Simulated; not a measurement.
## Mo: a changed input and its effect

System: Mo (P6₃/mmc, 2 atoms in the cell).
Method of run A: DFT, RPBE, plane waves, PAW, no spin polarisation.

Text and figures count atoms from 1; the logs count them from 0 in places.

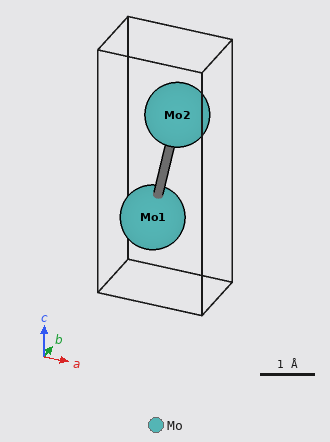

**Figure 1.** The input geometry (ball-and-stick view of the cell of the calculation, seen slightly off an axis; atoms are numbered from 1 in the order of the input). Near neighbours in the crystal (not all of them lie inside the picture): Mo has 12 Mo at 2.64 to 2.80 Å.

### The input, run A
```yaml
crystal:
  lattice:
    - [2.6430082734, 0.0, 0.0]
    - [-1.3215041367, 2.2889123072, 0.0]
    - [0.0, 0.0, 4.6878080023]
  atoms:
    - { symbol: Mo, position: [0.3333333333, 0.6666666667, 0.25] }
    - { symbol: Mo, position: [0.6666666667, 0.3333333333, 0.75] }
kpoints:
  mp_grid: { grid: [15, 15, 8] }
scf:
  occupations: { method: fermi_dirac, width: 0.08 }
  eigensolver: { kind: davidson }
hamiltonian:
  xc: rpbe
  pseudopotentials: { kind: paw }
output:
  forces: true
  stress: true
relax:
  f_tol: 0.005
  max_steps: 30
  cell: { stress_tol: 0.06, fix: [volume] }
basis:
  precision: f64
```

Command:
```bash
dft run input.yaml --threads 1 --pin off --max-ram 2048MiB --backend cpu --events-out ev --progress --plain --runs-dir out
```

Hardware: 1 thread of Arm Neoverse V1, 24 GiB of memory available, shared host.

### Output, shortened to warnings, some set-up lines, iterations and results (run A)
```
Basis set: ecut = 420 eV, 549 PW (Γ), exchange–correlation on 36×36×64 points (8 copies of the dense FFT grid, shifted against one another)
Symmetry: 24 space group operations
k-points: 135 of 1800
Initial density: superposition of atomic densities (neutral atoms: chi_scale 0, normalization atom), corrected by the library's trained network
[...]
SCF iter   1: F=—  HF=-9924.700183 eV  |F-HF|=—  |Δ(HF+E_count)|=         —  Δρ=7.47e-3  dr2=1.09e-2  ethr=1.77e-3  ⟨swp⟩=4.6  Hψ=9030  notcnv=0
SCF iter   2: F=—  HF=-9924.699274 eV  |F-HF|=—  |Δ(HF+E_count)|=   9.09e-4  Δρ=4.61e-3  dr2=4.30e-3  ethr=3.88e-5  ⟨swp⟩=2.3  Hψ=4545  notcnv=0
SCF iter   3: F=—  HF=-9924.698580 eV  |F-HF|=—  |Δ(HF+E_count)|=   6.94e-4  Δρ=3.93e-4  dr2=2.70e-5  ethr=9.53e-8  ⟨swp⟩=3.8  Hψ=11217  notcnv=0
SCF iter   4: F=—  HF=-9924.698627 eV  |F-HF|=—  |Δ(HF+E_count)|=   4.69e-5  Δρ=2.20e-4  dr2=1.25e-5  ethr=9.53e-8  ⟨swp⟩=3.1  Hψ=6470  notcnv=0
SCF iter   5: F=—  HF=-9924.698622 eV  |F-HF|=—  |Δ(HF+E_count)|=   5.28e-6  Δρ=4.27e-5  dr2=4.24e-7  ethr=4.47e-8  ⟨swp⟩=3.0  Hψ=5362  notcnv=0
[... 30 lines ...]
SCF iter   4: F=—  HF=-9924.707429 eV  |F-HF|=—  |Δ(HF+E_count)|=  9.31e-10  Δρ=1.19e-6  dr2=1.08e-10  ethr=6.28e-12  ⟨swp⟩=3.0  Hψ=5340  notcnv=0
SCF iter   5: F=-9924.707429 eV  HF=-9924.707429 eV  |F-HF|=0.00e0  |Δ(HF+E_count)|=  1.02e-10  Δρ=1.50e-7  dr2=1.77e-12  ethr=1.00e-12  ⟨swp⟩=2.2  Hψ=4496  notcnv=0
SCF iter   6: F=-9924.707429 eV  HF=-9924.707429 eV  |F-HF|=3.64e-12  |Δ(HF+E_count)|=  3.64e-12  Δρ=1.50e-8  dr2=4.11e-14  ethr=1.00e-12  ⟨swp⟩=2.0  Hψ=4455  notcnv=0
SCF 5 converged in 6 iterations: F = -9924.707429 eV  dr2 = 4.11e-14
relax step   5: F+E_penalty+E_count = -9924.70742880 eV  Δ(F+E_penalty+E_count) = -9.007e-6 eV  max|allowed force component| = 1.850e-17 eV/Å  Δτ_max = 0.0000 Å  P = +42.624 …
basis re-selected at this cell: Δ(F+E_penalty+E_count) = -9.007e-6 eV, ΔP = -0.002 GPa vs the last step (what re-selecting the basis moved, of the pressure what is left beyond the Pulay correction that the steps carried, after the strain that the cell walked since its last selection, with what the …
SCF converged after 6 iterations
Free energy (F): -9924.707429 eV
Harris-Foulkes:  -9924.707429 eV  (|F-HF|=3.64e-12)
Internal energy: -9924.654596 eV  (E = F + TS)
E sigma→0 (E₀):  -9924.681013 eV
Entropy (-TS):   -0.052832 eV (-26.416 meV/atom)
Fermi energy:    23.317259 eV
--- Per-component energies (eV) ---
  E_band       = -37.526592
  E_kinetic    = 893.701135
  E_local      = -1434.239828  (includes V_loc(G=0)·N_el)
  E_nonlocal   = 286.685908
  E_hartree    = 483.744932
  E_xc         = -370.703710
  E_vxc        = -462.576009  (∫ρ·V_xc dr)
  E_paw        = -6417.677408  (= ΣΔE_a)
  E_vpaw       = -288.587768  (= ΣTr[D̂ρ^β])
  E_aug_tail   = 0.000097  (compensation charges beyond the density's cutoff)
  E_ewald      = -3365.983558
  E_core_change = -0.182165  (= ΣΔE_core)
  E_smearing   = -0.052832  (= −TS)
  E_closure    = 0.000000  (closes the sum)
  Σ components = -9924.707429   (vs F -9924.707429, Δ=0.00e0)
--- Forces (eV/Å), atoms counted from 1 ---
  atom   1  Mo     0.00000000    -0.00000000     0.00000000
  atom   2  Mo    -0.00000000     0.00000000    -0.00000000
  max |Σ_I F_I| component: 2.31e-18 eV/Å
--- Stress (GPa, compression-positive) ---
       42.645090      -0.000000      -0.000000
        0.000000      42.645090      -0.000000
       -0.000000      -0.000000      42.581999
  P = ⅓ Tr σ = 42.6241 GPa (426.241 kbar)
--- Relaxed structure (4 steps of the walk, 4 accepted, 1 SCFs on fresh bases) ---
  F+E_penalty+E_count = -9924.70742880 eV   max|allowed force component| = 1.850e-17 eV/Å   (the final SCF, on the basis selected at the relaxed cell)
  cell:  # Å, volume = 28.3594 Å³
    - [2.662387273400029, 0.0, 0.0]
    - [-1.3311936367000146, 2.305695013476811, 0.0]
    - [0.0, 0.0, 4.619813078761026]
  atoms:
    - { symbol: Mo, position: [0.33333333333333326, 0.6666666666666665, 0.25] }
    - { symbol: Mo, position: [0.6666666666666666, 0.33333333333333326, 0.75] }
```

For run B the input was changed thus:
```diff
-  eigensolver: { kind: davidson }
-  xc: rpbe
+  xc: pbe
+  write_density: true
+  write_potential: true
+  elf: true
+  volumetric_format: npy
-basis:
-  precision: f64
```

What does this change do to the results?

The total energies belong to different methods, so their difference says nothing on which is more stable or more accurate. The pressure goes from 42.62 to 38.81 GPa. The functional changes from RPBE to PBE. Along LDA, PBEsol, PBE and RPBE the binding weakens and the preferred volume grows, so the same cell is under more pressure with the later ones. The SCF takes 32 iterations over all geometry steps against 30.

### Output, shortened to warnings, some set-up lines, iterations and results (run B)
```
Basis set: ecut = 420 eV, 549 PW (Γ), exchange–correlation on 36×36×64 points (8 copies of the dense FFT grid, shifted against one another)
Symmetry: 24 space group operations
k-points: 135 of 1800
Initial density: superposition of atomic densities (neutral atoms: chi_scale 0, normalization atom), corrected by the library's trained network
[...]
SCF iter   1: F=—  HF=-9910.770125 eV  |F-HF|=—  |Δ(HF+E_count)|=         —  Δρ=7.19e-3  dr2=1.01e-2  ethr=1.77e-3  ⟨swp⟩=5.1  Hψ=10904  notcnv=0
SCF iter   2: F=—  HF=-9910.768577 eV  |F-HF|=—  |Δ(HF+E_count)|=   1.55e-3  Δρ=4.43e-3  dr2=4.00e-3  ethr=3.61e-5  ⟨swp⟩=1.2  Hψ=3559  notcnv=0
SCF iter   3: F=—  HF=-9910.767895 eV  |F-HF|=—  |Δ(HF+E_count)|=   6.81e-4  Δρ=3.61e-4  dr2=1.81e-5  ethr=1.43e-5  ⟨swp⟩=2.1  Hψ=3393  notcnv=0
SCF iter   4: F=—  HF=-9910.767933 eV  |F-HF|=—  |Δ(HF+E_count)|=   3.74e-5  Δρ=1.71e-4  dr2=7.01e-6  ethr=6.46e-8  ⟨swp⟩=2.0  Hψ=4407  notcnv=0
SCF iter   5: F=-9910.767930 eV  HF=-9910.767930 eV  |F-HF|=5.83e-9  |Δ(HF+E_count)|=   3.06e-6  Δρ=2.04e-5  dr2=4.67e-8  ethr=2.50e-8  ⟨swp⟩=2.0  Hψ=4025  notcnv=0
[... 32 lines ...]
SCF iter   6: F=-9910.776304 eV  HF=-9910.776304 eV  |F-HF|=5.46e-12  |Δ(HF+E_count)|=  5.46e-12  Δρ=1.02e-8  dr2=1.37e-14  ethr=1.00e-12  ⟨swp⟩=1.0  Hψ=2430  notcnv=0
SCF iter   7: F=-9910.776304 eV  HF=-9910.776304 eV  |F-HF|=9.09e-12  |Δ(HF+E_count)|=  7.28e-12  Δρ=3.10e-9  dr2=2.56e-15  ethr=1.00e-12  ⟨swp⟩=1.0  Hψ=2430  notcnv=0
SCF iter   8: F=-9910.776304 eV  HF=-9910.776304 eV  |F-HF|=0.00e0  |Δ(HF+E_count)|=  5.46e-12  Δρ=6.30e-10  dr2=8.85e-17  ethr=1.00e-12  ⟨swp⟩=2.0  Hψ=6895  notcnv=0
SCF 5 converged in 8 iterations: F = -9910.776304 eV  dr2 = 8.85e-17
relax step   5: F+E_penalty+E_count = -9910.77630365 eV  Δ(F+E_penalty+E_count) = -5.135e-6 eV  max|allowed force component| = 2.486e-17 eV/Å  Δτ_max = 0.0000 Å  P = +38.812 …
basis re-selected at this cell: Δ(F+E_penalty+E_count) = -5.135e-6 eV, ΔP = -0.002 GPa vs the last step (what re-selecting the basis moved, of the pressure what is left beyond the Pulay correction that the steps carried, after the strain that the cell walked since its last selection, with what the …
SCF converged after 8 iterations
Free energy (F): -9910.776304 eV
Harris-Foulkes:  -9910.776304 eV  (|F-HF|=0.00e0)
Internal energy: -9910.723551 eV  (E = F + TS)
E sigma→0 (E₀):  -9910.749928 eV
Entropy (-TS):   -0.052752 eV (-26.376 meV/atom)
Fermi energy:    23.243334 eV
--- Per-component energies (eV) ---
  E_band       = -39.386141
  E_kinetic    = 893.731244
  E_local      = -1436.297799  (includes V_loc(G=0)·N_el)
  E_nonlocal   = 288.604937
  E_hartree    = 483.693126
  E_xc         = -370.352875
  E_vxc        = -462.614619  (∫ρ·V_xc dr)
  E_paw        = -6404.146064  (= ΣΔE_a)
  E_vpaw       = -290.196246  (= ΣTr[D̂ρ^β])
  E_aug_tail   = 0.000089  (compensation charges beyond the density's cutoff)
  E_ewald      = -3365.956210
  E_smearing   = -0.052752  (= −TS)
  E_closure    = 0.000000  (closes the sum)
  Σ components = -9910.776304   (vs F -9910.776304, Δ=0.00e0)
--- Forces (eV/Å), atoms counted from 1 ---
  atom   1  Mo     0.00000000     0.00000000     0.00000000
  atom   2  Mo    -0.00000000    -0.00000000     0.00000000
  max |Σ_I F_I| component: 1.16e-18 eV/Å
--- Stress (GPa, compression-positive) ---
       38.830019       0.000000       0.000000
        0.000000      38.830019       0.000000
        0.000000       0.000000      38.776952
  P = ⅓ Tr σ = 38.8123 GPa (388.123 kbar)
--- Relaxed structure (4 steps of the walk, 4 accepted, 1 SCFs on fresh bases) ---
  F+E_penalty+E_count = -9910.77630365 eV   max|allowed force component| = 2.486e-17 eV/Å   (the final SCF, on the basis selected at the relaxed cell)
  cell:  # Å, volume = 28.3594 Å³
    - [2.6619985404898743, 0.0, 0.0]
    - [-1.3309992702449371, 2.3053583609013297, 0.0]
    - [0.0, 0.0, 4.621162444270648]
  atoms:
    - { symbol: Mo, position: [0.33333333333333326, 0.6666666666666665, 0.24999999999999997] }
    - { symbol: Mo, position: [0.6666666666666666, 0.33333333333333326, 0.7499999999999999] }
```

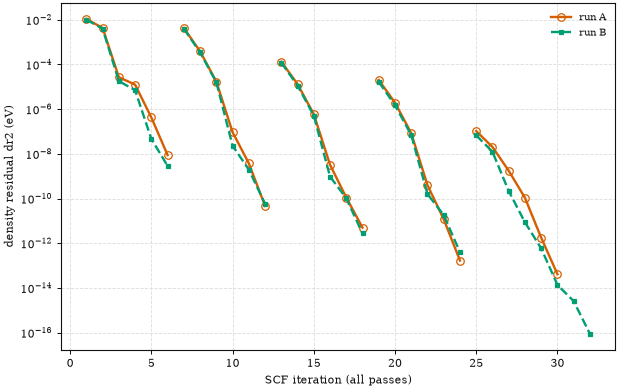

**Figure 2.** Convergence of the two runs: density residual dr2 against the SCF iteration. A break in a curve parts two SCF passes. Run A takes 30 iterations in all, and run B takes 32.

### The two runs side by side

| quantity | run A | run B |
| --- | --- | --- |
| outcome | converged | converged |
| free energy per atom (eV) | −4962.3537 | −4955.3882 |
| energy per atom, smearing taken to zero (eV) | −4962.3405 | −4955.3750 |
| pressure (GPa) | 42.62 | 38.81 |
| largest force (eV/Å) | 0.000 | 0.000 |
| SCF iterations | 30 | 32 |
| irreducible k-points | 135 | 135 |
| wall time (shared host) | 17 s | 16 s |

For run A: The cell is under a pressure of 43 GPa at this level, so it is not at its volume of zero pressure. For run B: The cell is under a pressure of 39 GPa at this level, so it is not at its volume of zero pressure.
